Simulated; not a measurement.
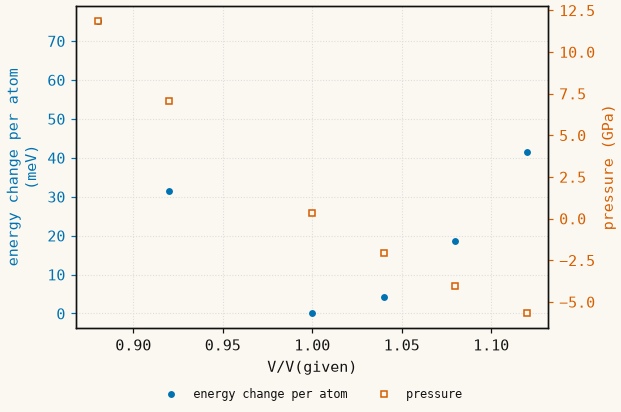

The plot gives the computed energy change per atom and pressure against V/V(given) for Ge, space group Fm-3m (No. 225).

Cell as given: a = 2.993 Å, b = 2.993 Å, c = 2.993 Å, α = 60.00°, β = 60.00°, γ = 60.00°; 1 atom.

Calculation: plane-wave DFT, scalar-relativistic PAW made under PBE with cores redone for the functional, no dispersion; the given relaxed cell is scaled uniformly, energy at zero smearing counts from the unscaled cell, pressure at the given Fermi-Dirac smearing is positive in compression. Level: r2SCAN, no spin polarisation.

wave cutoff 500 eV; smearing width 0.1 eV; k mesh 14×14×14.

V(given) is 18.95 Å³/atom.

The point at V/V(given) 0.96 is left out of the plot. What does the calculation give there?

```
V/V(given)  energy change per atom (meV)  pressure (GPa)
      0.96                          7.99            3.30
```

Run times: 7 timed runs behind this (r2SCAN equation of state) took 3.8 to 5.6 s of wall time each (median 5.1 s), on one thread of Intel Xeon Platinum 8259CL (Skylake/Cascade Lake). The hosts were shared, so the times are rough. The program was a development build.
